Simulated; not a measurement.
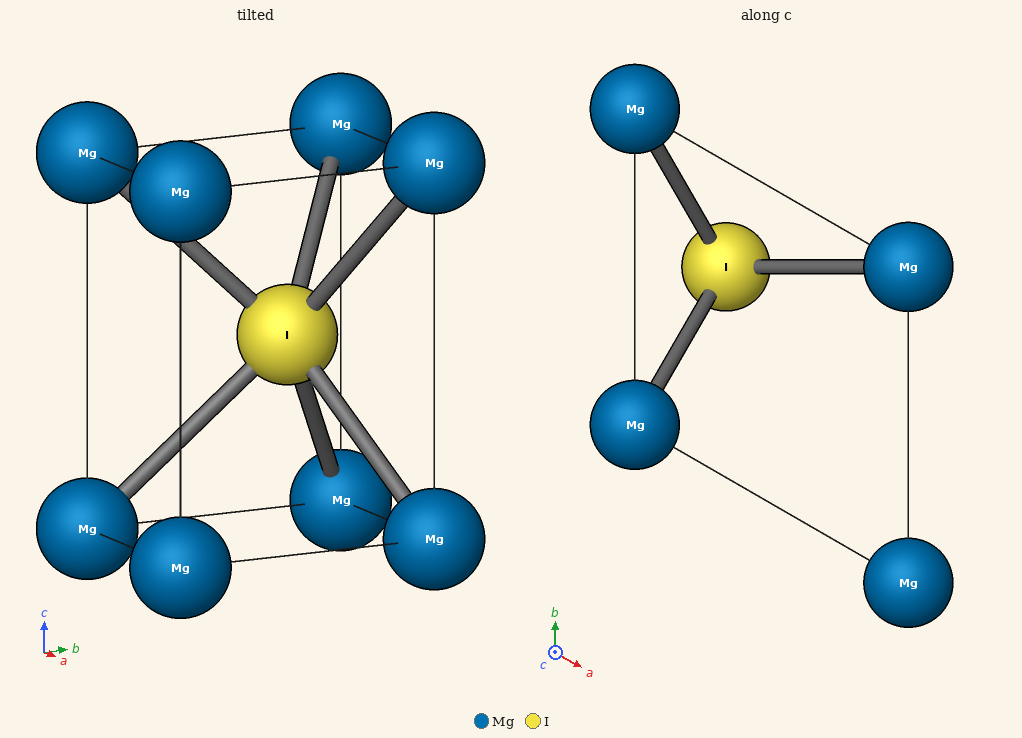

Structure drawing (ball-and-stick), viewed slightly off an axis and along the c axis. The frame is the conventional unit cell; atoms at its boundary are shown with their periodic copies. Cell: a = 4.10 Å, b = 4.10 Å, c = 4.32 Å, α = 90.00°, β = 90.00°, γ = 120.00°.

The initial geometry was a structure type filled with these elements by a generator (whether the compound takes this form wasn't checked). Earlier steps of the study may have refined or changed the cell and positions. A calculation with the program used it as input.

In words:

Answer. Chemical formula MgI. The space group is P-6m2 (No. 187); the lattice is primitive hexagonal. It belongs to the family called tungsten carbide (WC) type. Content of the cell: 1 Mg, 1 I (Z = 1). Around each Mg lie six I in a trigonal prismatic arrangement at about 3.2 Å. Each I atom has six Mg in a trigonal prismatic arrangement at about 3.2 Å around it. The bonds build a three-dimensional framework.

All computed values are from DFT PBE, scalar-relativistic, plane waves, PAW. Settings: an energy cutoff of 420 eV, an 18×18×14 k-point grid, Gaussian smearing of 0.1 eV, no spin polarisation.

What is the electronic character?

Answer. No gap: in this calculation bands cross the Fermi level.

Give the Bader charge of each element.

Answer. Mg +1.14 e; I -1.14 e.

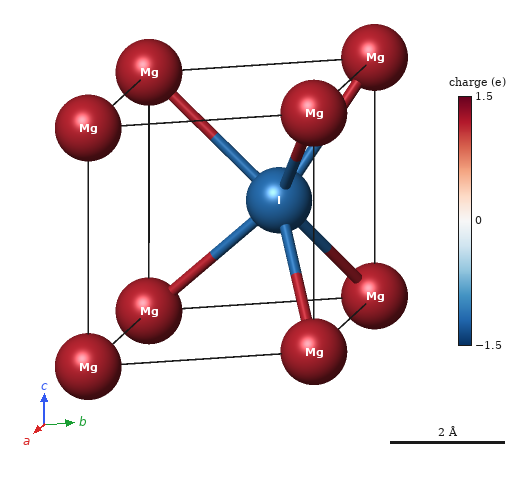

The atoms coloured by those charges. The run's cell of 2 atoms is drawn.

Can this geometry be taken as optimised?

Answer. Yes. All forces vanish to within 0.01 eV/Å. The pressure is 0.0 GPa, close to zero.

Time and hardware: the PBE single point behind this (2 atoms in its input) took 66 s on one thread of Intel Xeon Platinum 8488C (Sapphire Rapids), with a peak memory of 0.67 GiB. Launch command: `dft run input.yaml --threads 1 --pin off --max-ram 2048MiB --backend cpu --events-out ev --progress --plain --runs-dir out`. The host was shared with other jobs. The program was a development build.
